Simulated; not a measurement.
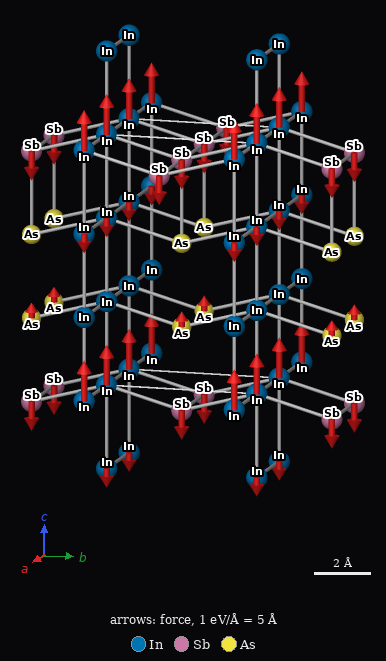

Starting geometry of a crystal of In3SbAs2 (a generated structure, set up in Pmm2) with the computed forces as red arrows. Style: ball-and-stick. Shown: the cell of the calculation, slightly off an axis.

Method: DFT PBE, scalar-relativistic, plane waves, PAW.

The input:
```yaml
crystal:
  lattice:
    - [2.94154168, 0.0, 0.0]
    - [0.0, 5.66138463, 0.0]
    - [0.0, 0.0, 9.26903085]
  atoms:
    - { symbol: In, position: [0.0, 0.0, 0.0] }
    - { symbol: In, position: [0.0, 0.0, 0.33333333] }
    - { symbol: In, position: [0.0, 0.0, 0.66666667] }
    - { symbol: Sb, position: [0.0, 0.5, 0.91666667] }
    - { symbol: As, position: [0.0, 0.5, 0.25] }
    - { symbol: As, position: [0.0, 0.5, 0.58333333] }
basis:
  ecutwfc: 420
kpoints:
  mp_grid: { grid: [12, 8, 4] }
hamiltonian:
  xc: pbe
scf:
  occupations: { method: gaussian, width: 0.1 }
output:
  forces: true
  stress: true
  eigenvalues: true
  write_density: true
  write_potential: true
  elf: true
  volumetric_format: npy
relax:
  adjacent_minimum: "off"
  f_tol: 0.01
  max_steps: 80
  cell: { stress_tol: 0.05 }
```

Run as
```bash
dft run input.yaml --threads 1 --pin off --max-ram 2560MiB --backend cpu --events-out ev --progress --plain --runs-dir out
```

### Is this structure relaxed? If not, where do the atoms go?

It isn't relaxed: the largest force vector, on In1, is 0.30 eV/Å. The final displacements have little in common with the starting forces (cosine between the two patterns −0.25). Over 8 accepted moves (9 points after the start) the energy falls by 35.0 meV per atom. The largest force component goes from 0.3 to 0.00047 eV/Å. The pressure goes from 0.48 to 0.00 GPa. The SCF was repeated once at an unchanged geometry on a basis and grid sized afresh for the cell, which shifted the energy by 0.1 meV per atom at most. The atom that moves furthest relative to the cell is As5 (0.48 Å along +c). By element the largest moves are As 0.48 Å, In 0.38 Å, Sb 0.37 Å. The volume changes by +2.0 %, with a 2.942 → 2.962 Å (+0.7 %), b 5.661 → 6.007 Å (+6.1 %), c 9.269 → 8.851 Å (−4.5 %). Near-neighbour distances that change, for instance: As5–As6 3.090 → 2.723 Å, In2–In3 3.090 → 2.938 Å, In1–In2 3.090 → 2.957 Å, In2–As5 2.934 → 3.006 Å. Among the angles between lasting bonds that change: In1–Sb4–In1 149.5° → 180.0°, Sb4–In1–Sb4 149.5° → 180.0°, As6–In3–As6 149.5° → 175.9°. The space group (tolerance 0.01 Å) goes from Pmm2 (No. 25) to Pmmm (No. 47).

Timing: the PBE cell relaxation behind this (6 atoms in its input) took 16 min of wall time on one thread of Intel Xeon at 2.7 GHz, with a peak memory of 0.86 GiB. The host was shared, so the time is rough. The program was a development build.
